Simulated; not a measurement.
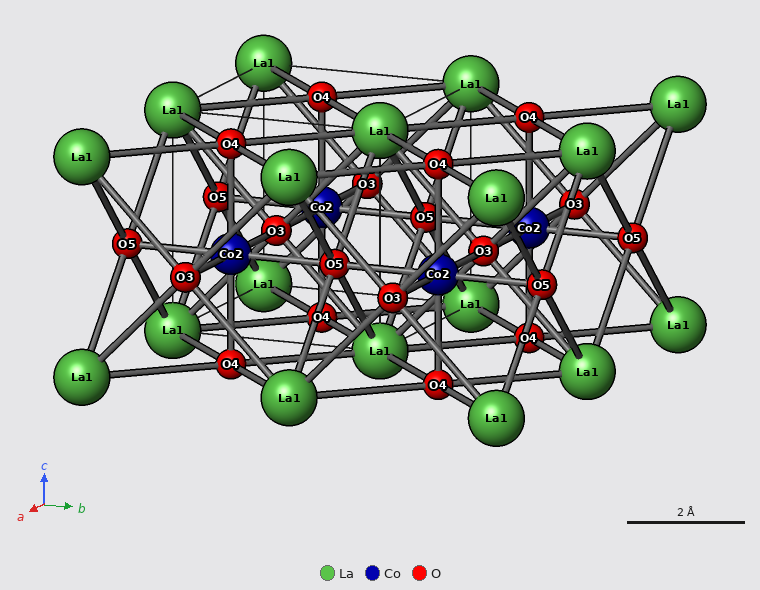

**Figure 1.** The structure as given in the input (ball-and-stick view of the cell of the calculation, repeated 2 × 2 × 1, seen slightly off an axis; atoms are numbered from 1 in the order of the input).

**Single-point calculation of LaCoO3 (part 1 of 2)**

System: LaCoO3 (Pm-3m, 5 atoms in the cell).
Method: DFT, PBE, plane waves, PAW, Ueff = 3.3 eV on Co d.

The structure was built on a prototype by a generator; it need not be a known phase. The run did not end well. Figures and captions count atoms from 1; the log counts them from 0 in places.

The input
```yaml
crystal:
  lattice:
    - [3.8776909706, 0.0, 0.0]
    - [0.0, 3.8776909706, 0.0]
    - [0.0, 0.0, 3.8776909706]
  atoms:
    - { symbol: La, position: [0.0, 0.0, 0.0] }
    - { symbol: Co, position: [0.5, 0.5, 0.5], spin: 4.0 }
    - { symbol: O, position: [0.0, 0.5, 0.5] }
    - { symbol: O, position: [0.5, 0.5, 0.0] }
    - { symbol: O, position: [0.5, 0.0, 0.5] }
basis:
  ecutwfc: 420
  ecutrho_ratio: 4
kpoints:
  mp_grid: { grid: [9, 9, 9] }
hamiltonian:
  xc: pbe
  hubbard: { sites: [{ species: Co, l: d, u_eff: 3.3 }] }
scf:
  occupations: { method: gaussian, width: 0.05 }
  algorithm: direct_min
  initial_density: { chi_scale: 0.0 }
output:
  forces: true
  stress: true
magnetization:
  spin_polarized: true
```

Run as:
```bash
dft run input.yaml --threads 4 --pin off --max-ram 8192MiB --backend cpu --events-out ev --progress --plain --runs-dir out
```

What the program printed
```
Warning: where an SCF of this run starts from atoms to list the orders of its open shells, Co (site 1, from 0) starts with 3.00 μB on its 3d shell, in the place of the 4.00 μB that the deck gives it: its open shells can hold no more by Hund's first rule. To start from spheres of the given moment, type scf.initial_density.shell_occupations: []
La: projections on atomic orbitals take those of the free atom [Kr 4d10] 4f0 5s2 5p6 5d1 6s2, of charge +0.00 (hamiltonian.pseudopotentials.projection_atoms); the dataset's partial waves leave at most 1.9e-5 of an orbital's norm unspanned inside its sphere
Co: projections on atomic orbitals take those of the free atom [Ne] 3s2 3p6 3d7 4s2, of charge +0.00 (hamiltonian.pseudopotentials.projection_atoms); the dataset's partial waves leave at most 1.4e-6 of an orbital's norm unspanned inside its sphere
O: projections on atomic orbitals take those of the free atom [He] 2s2 2p4, of charge +0.00 (hamiltonian.pseudopotentials.projection_atoms); the dataset's partial waves leave at most 1.9e-8 of an orbital's norm unspanned inside its sphere
Engine: dft, x86_64-unknown-linux-gnu
Pseudopotentials: kind: paw
Pseudopotential: La, paw, valence charge 11, recommended cutoff 420 eV (normal), La.paw
Pseudopotential: Co, paw, valence charge 17, recommended cutoff 420 eV (normal), Co.paw
Pseudopotential: O, paw, valence charge 6, recommended cutoff 420 eV (normal), O.paw
Functional definition: PBE
  parameter kappa = 0.804
  parameter beta = 0.06672455060314922
  exchange = pbe_x(kappa = kappa, mu = beta*pi^2/3)
  correlation = pbe_c(beta = beta)
davidson cushion auto → off  (block headroom 5 ≥ Hubbard manifold empty extent 2; pin scf.eigensolver.cushion to override)
Crystal: 5 atoms, lattice volume = 58.307 Å³
Basis set: ecut = 420 eV, 1141 PW (Γ), exchange–correlation on 54×54×54 points (8 copies of the dense FFT grid, shifted against one another)
Bands: 30, of which v1, the nominal top of the filled ones, is band 23 counted from 1 (22 counted from 0)
Symmetry: 48 space group operations
Space group: Pm-3m (ITA 221), of the structure as read, at distance tolerance 3.9e-5 Å
Magnetic group: BNS 221.92 (UNI 1594), of the structure as read, at distance tolerance 3.9e-5 Å
k-points: 35 of 729
Non-local potential: La, projectors of the file, l = 0: 3, l = 1: 2, l = 2: 2, l = 3: 3
Non-local potential: Co, projectors of the file, l = 0: 3, l = 1: 2, l = 2: 3, l = 3: 1
Non-local potential: O, projectors of the file, l = 0: 2, l = 1: 2, l = 2: 1
PAW form: soft (Blöchl's): semilocal exchange-correlation on the pseudo side does not see the compensation charge
PAW one-centre angular grid: La, 590 points (default); XC on 64 Gauss nodes
PAW one-centre angular grid: Co, 590 points (default); XC on 64 Gauss nodes
PAW one-centre angular grid: O, 110 points (default); XC on 64 Gauss nodes
Initial density: superposition of atomic densities (chi_scale 0, normalization cell)
Starting moments: Σ|m| = 4 μB on 1 of 5 sites
Initial wavefunctions: pseudopotential atomic-orbital guess
Functional: x = pbe(κ = 0.804, μ = 0.2195149727645171), c = pbe(β = 0.06672455060314922)
iter 1 solved again at ethr=4.77e-2 eV; its pass at ethr=1.00e-1 eV (dr2=2.20e1 eV) is discarded
SCF iter   1: F=—  HF=-13083.752484 eV  |F-HF|=—  |Δ(HF+E_count)|=         —  Δρ=1.36e-1 (↑9.34e-2 ↓1.36e-1)  dr2=2.19e1  dr2_m=2.21e0  M=4.000 μB ∫|m|=4.017 μB  β_m=1.00  ethr=4.77e-2  ⟨swp⟩=2.0  Hψ=9536  notcnv=0
preconditioner: auto → Kerker (q_TF=auto, 2.623 Å⁻¹)  [metal: Δε(μ)=0.011 eV  Ē_g=12.733 eV  σ=0.050 eV  W_gap=0.12  n_scr=18 (ndim 8)  ℏωp=29.2 eV  f_vac=0.000  D(μ)=3.56/eV (n_scr^D=32)]
spin=Collinear: Kerker preconditioning applied to the charge; magnetization (m = ρ↑ − ρ↓) channel mixes plain (no charge-response kernel on spin).
SCF iter   2: F=—  HF=-13079.601361 eV  |F-HF|=—  |Δ(HF+E_count)|=    4.15e0  Δρ=5.40e-2 (↑5.40e-2 ↓3.50e-2)  dr2=4.86e0  dr2_m=2.76e-1  M=3.724 μB ∫|m|=3.739 μB  β_m=0.30  ethr=4.76e-2  ⟨swp⟩=2.1  Hψ=4207  notcnv=0
SCF iter   3: F=—  HF=-13079.310699 eV  |F-HF|=—  |Δ(HF+E_count)|=   2.91e-1  Δρ=8.70e-2 (↑4.13e-2 ↓8.70e-2)  dr2=1.57e0  dr2_m=1.82e0  M=2.949 μB ∫|m|=2.972 μB  β_m=0.30  ethr=1.06e-2  ⟨swp⟩=5.1  Hψ=5529  notcnv=0  defer=24
SCF iter   4: F=—  HF=-13080.169620 eV  |F-HF|=—  |Δ(HF+E_count)|=   8.59e-1  Δρ=5.13e-2 (↑4.90e-2 ↓5.13e-2)  dr2=4.90e0  dr2_m=8.24e-3  M=3.683 μB ∫|m|=3.717 μB  β_m=1.00  ethr=3.42e-3  ⟨swp⟩=4.2  Hψ=6041  notcnv=0  defer=5
SCF iter   5: F=—  HF=-13079.516347 eV  |F-HF|=—  |Δ(HF+E_count)|=   6.53e-1  Δρ=4.21e-2 (↑4.21e-2 ↓1.47e-2)  dr2=1.12e0  dr2_m=2.27e-1  M=3.301 μB ∫|m|=3.344 μB  β_m=0.30  ethr=3.42e-3  ⟨swp⟩=3.3  Hψ=4541  notcnv=0
SCF iter   6: F=—  HF=-13079.731443 eV  |F-HF|=—  |Δ(HF+E_count)|=   2.15e-1  Δρ=8.42e-2 (↑3.66e-2 ↓8.42e-2)  dr2=2.43e0  dr2_m=1.65e0  M=2.539 μB ∫|m|=2.639 μB  β_m=0.30  ethr=2.43e-3  ⟨swp⟩=5.4  Hψ=6472  notcnv=4  defer=5
SCF iter   7: F=—  HF=-13079.579808 eV  |F-HF|=—  |Δ(HF+E_count)|=   1.52e-1  Δρ=3.85e-2 (↑2.34e-2 ↓3.85e-2)  dr2=2.30e-1  dr2_m=4.89e-1  M=2.668 μB ∫|m|=2.760 μB  β_m=1.00  ethr=2.43e-3  ⟨swp⟩=4.2  Hψ=4751  notcnv=0  defer=3
SCF iter   8: F=—  HF=-13079.628101 eV  |F-HF|=—  |Δ(HF+E_count)|=   4.83e-2  Δρ=1.79e-2 (↑7.88e-3 ↓1.79e-2)  dr2=2.69e-1  dr2_m=3.88e-2  M=2.465 μB ∫|m|=2.609 μB  β_m=0.30  ethr=4.99e-4  ⟨swp⟩=4.0  Hψ=4592  notcnv=0  defer=5
SCF iter   9: F=—  HF=-13079.654161 eV  |F-HF|=—  |Δ(HF+E_count)|=   2.61e-2  Δρ=6.44e-3 (↑6.44e-3 ↓5.87e-3)  dr2=2.60e-2  dr2_m=1.55e-2  M=2.464 μB ∫|m|=2.616 μB  β_m=1.00  ethr=4.99e-4  ⟨swp⟩=3.2  Hψ=4417  notcnv=0  defer=3
SCF iter  10: F=—  HF=-13079.681529 eV  |F-HF|=—  |Δ(HF+E_count)|=   2.74e-2  Δρ=2.70e-3 (↑1.98e-3 ↓2.70e-3)  dr2=1.01e-2  dr2_m=2.83e-4  M=2.464 μB ∫|m|=2.609 μB  β_m=0.30  ethr=5.66e-5  ⟨swp⟩=5.5  Hψ=6020  notcnv=0  defer=16
SCF iter  11: F=—  HF=-13079.700416 eV  |F-HF|=—  |Δ(HF+E_count)|=   1.89e-2  Δρ=1.97e-3 (↑1.18e-3 ↓1.97e-3)  dr2=1.83e-3  dr2_m=7.20e-4  M=2.452 μB ∫|m|=2.600 μB  β_m=0.30  ethr=2.19e-5  ⟨swp⟩=4.1  Hψ=4592  notcnv=0  defer=7
Mixer restart at iter 11: flushing history
spin-set hold released at iteration 11 (site moments contracting): the magnetisation degrees of freedom join the quasi-Newton model from the next iteration; the mixer history was flushed
SCF iter  12: F=—  HF=-13083.497367 eV  |F-HF|=—  |Δ(HF+E_count)|=         —  Δρ=1.56e-1 (↑1.56e-1 ↓1.37e-1)  dr2=2.77e-1  dr2_m=1.12e1  M=0.000 μB ∫|m|=0.425 μB  β_m=1.00  ethr=3.98e-6  ⟨swp⟩=4.0  Hψ=4642  notcnv=0  defer=8
Mixer restart at iter 12: flushing history
SCF iter  13: F=—  HF=-13080.352541 eV  |F-HF|=—  |Δ(HF+E_count)|=    3.14e0  Δρ=3.79e-2 (↑2.45e-2 ↓3.79e-2)  dr2=1.43e0  dr2_m=2.77e-2  M=0.017 μB ∫|m|=0.250 μB  ethr=1.09e-4  ⟨swp⟩=5.5  Hψ=7055  notcnv=0  defer=1
Mixer restart at iter 13: flushing history
SCF iter  14: F=—  HF=-13080.233331 eV  |F-HF|=—  |Δ(HF+E_count)|=   1.19e-1  Δρ=9.77e-3 (↑6.39e-3 ↓9.77e-3)  dr2=1.52e-1  dr2_m=3.51e-3  M=0.000 μB ∫|m|=0.099 μB  ethr=1.09e-4  ⟨swp⟩=4.5  Hψ=6206  notcnv=0  defer=1
Mixer restart at iter 14: flushing history
SCF iter  15: F=—  HF=-13080.211340 eV  |F-HF|=—  |Δ(HF+E_count)|=   2.20e-2  Δρ=5.72e-3 (↑3.50e-3 ↓5.72e-3)  dr2=2.63e-2  dr2_m=1.19e-3  M=0.000 μB ∫|m|=0.063 μB  ethr=1.09e-4  ⟨swp⟩=3.7  Hψ=5846  notcnv=0  defer=1
Mixer restart at iter 15: flushing history
SCF iter  16: F=—  HF=-13080.222284 eV  |F-HF|=—  |Δ(HF+E_count)|=   1.09e-2  Δρ=5.98e-3 (↑5.98e-3 ↓5.80e-3)  dr2=5.93e-2  dr2_m=3.79e-4  M=0.000 μB ∫|m|=0.037 μB  ethr=5.71e-5  ⟨swp⟩=5.3  Hψ=7196  notcnv=0  defer=6
iter 17 solved again at ethr=2.68e-6 eV; its pass at ethr=5.71e-5 eV (dr2=1.23e-3 eV) is discarded
SCF iter  17: F=—  HF=-13080.206043 eV  |F-HF|=—  |Δ(HF+E_count)|=   1.62e-2  Δρ=1.07e-3 (↑1.07e-3 ↓9.06e-4)  dr2=1.72e-3  dr2_m=2.75e-4  M=0.000 μB ∫|m|=0.033 μB  ethr=2.68e-6  ⟨swp⟩=4.7  Hψ=9545  notcnv=0  defer=1
eigensolver tolerance schedule calibrated: the retry pair's looser diagonalisation under-reported the residual by θ = 0.28 (0.21/decade); ethr = c·dr2/N_el runs at the constant in force after the calibration composes with the one it found (an armed cap, an earlier calibration), c = 2.2e-2
SCF iter  18: F=—  HF=-13080.205661 eV  |F-HF|=—  |Δ(HF+E_count)|=   3.82e-4  Δρ=3.91e-5 (↑3.55e-5 ↓3.91e-5)  dr2=1.72e-6  dr2_m=2.17e-7  M=0.000 μB ∫|m|=0.001 μB  ethr=8.26e-7  ⟨swp⟩=3.9  Hψ=4570  notcnv=0  defer=1
Mixer restart at iter 18: flushing history
iter 19 did not close the SCF: its close was put off for a magnetic moment that had not settled (scf_convergence_deferred on its scf_iter line)
SCF iter  19: F=-13080.205663 eV  HF=-13080.205663 eV  |F-HF|=4.44e-9  |Δ(HF+E_count)|=   2.36e-6  Δρ=8.14e-6 (↑6.88e-6 ↓8.14e-6)  dr2=2.84e-8  dr2_m=1.58e-8  M=0.000 μB ∫|m|=0.000 μB  β_m=0.30  ethr=8.25e-10  ⟨swp⟩=5.2  Hψ=7231  notcnv=0  defer=1
iter 20 did not close the SCF: its close was put off for a magnetic moment that had not settled (scf_convergence_deferred on its scf_iter line)
SCF iter  20: F=-13080.205663 eV  HF=-13080.205663 eV  |F-HF|=8.50e-9  |Δ(HF+E_count)|=   8.76e-9  Δρ=5.28e-6 (↑4.55e-6 ↓5.28e-6)  dr2=6.08e-9  dr2_m=9.32e-9  M=0.000 μB ∫|m|=0.000 μB  β_m=0.52  ethr=1.36e-11  ⟨swp⟩=4.1  Hψ=5092  notcnv=0  defer=2
iter 21 did not close the SCF: its close was put off for a magnetic moment that had not settled (scf_convergence_deferred on its scf_iter line)
SCF iter  21: F=-13080.205663 eV  HF=-13080.205663 eV  |F-HF|=4.38e-9  |Δ(HF+E_count)|=   1.22e-8  Δρ=4.25e-6 (↑1.95e-6 ↓4.25e-6)  dr2=7.97e-9  dr2_m=2.17e-9  M=0.000 μB ∫|m|=0.000 μB  β_m=0.53  ethr=2.92e-12  ⟨swp⟩=5.0  Hψ=6402  notcnv=0  defer=2
iter 22 did not close the SCF: its close was put off for a magnetic moment that had not settled (scf_convergence_deferred on its scf_iter line)
SCF iter  22: F=-13080.205663 eV  HF=-13080.205663 eV  |F-HF|=5.09e-10  |Δ(HF+E_count)|=   1.12e-9  Δρ=2.03e-6 (↑2.03e-6 ↓6.81e-7)  dr2=1.04e-9  dr2_m=9.12e-10  M=0.000 μB ∫|m|=0.000 μB  β_m=0.67  ethr=2.92e-12  ⟨swp⟩=4.1  Hψ=5508  notcnv=0
iter 23 did not close the SCF: its close was put off for a magnetic moment that had not settled (scf_convergence_deferred on its scf_iter line)
SCF iter  23: F=-13080.205663 eV  HF=-13080.205663 eV  |F-HF|=7.28e-12  |Δ(HF+E_count)|=  5.44e-10  Δρ=1.11e-6 (↑1.11e-6 ↓5.57e-7)  dr2=1.90e-10  dr2_m=3.62e-10  M=0.000 μB ∫|m|=0.000 μB  β_m=0.84  ethr=1.25e-12 (applied; sched 1.00e-12)  ⟨swp⟩=3.2  Hψ=4545  notcnv=0
SCF iter  24: F=-13080.205663 eV  HF=-13080.205663 eV  |F-HF|=3.09e-11  |Δ(HF+E_count)|=  3.37e-10  Δρ=3.12e-7 (↑1.25e-7 ↓3.12e-7)  dr2=6.58e-11  dr2_m=6.21e-12  M=0.000 μB ∫|m|=0.000 μB  ethr=1.21e-12 (applied; sched 1.00e-12)  ⟨swp⟩=3.3  Hψ=4177  notcnv=0
SCF 1 converged in 24 iterations: F = -13080.205663 eV  dr2 = 6.58e-11
  Residual-converged pass: ⟨swp⟩=2.1  Hψ=2727  notcnv=0  max |occ|·‖R‖ = 6.7e-6 eV (tolerance 6.7e-6 eV)  dr2=6.64e-11  dr2_m=6.77e-12  dr2_onsite=3.19e-11  max |Δocc| = 4.6e-31
  greatest PAW one-centre occupation: 1.000 electrons in one spin orbital (limit 2), on the Co atom at site 1 (counted from 0), in its partial waves of l = 0
Symmetry: 8 space group operations
k-points: 105 of 729
Initial density: read from a saved state, or passed on in memory by an earlier SCF of this step, an earlier step, the calling program or the single point that the run made first
Starting moments: Σ|m| = 4 μB on 1 of 5 sites; this step starts from the density that it was given
Initial wavefunctions: those read from a saved state, or passed on in memory by an earlier step or the calling program
iter 1 solved again at ethr=1.00e-12 eV; its pass at ethr=2.17e-6 eV (dr2=6.56e-11 eV) is discarded
```

Time and hardware: the run behind this (5 atoms in its input) was stopped at its time limit after 65 s of wall time on 4 threads of Intel Xeon 6975P-C (Granite Rapids), with a peak memory of 3.1 GiB. The host was shared, so the time is rough. The program was a development build.
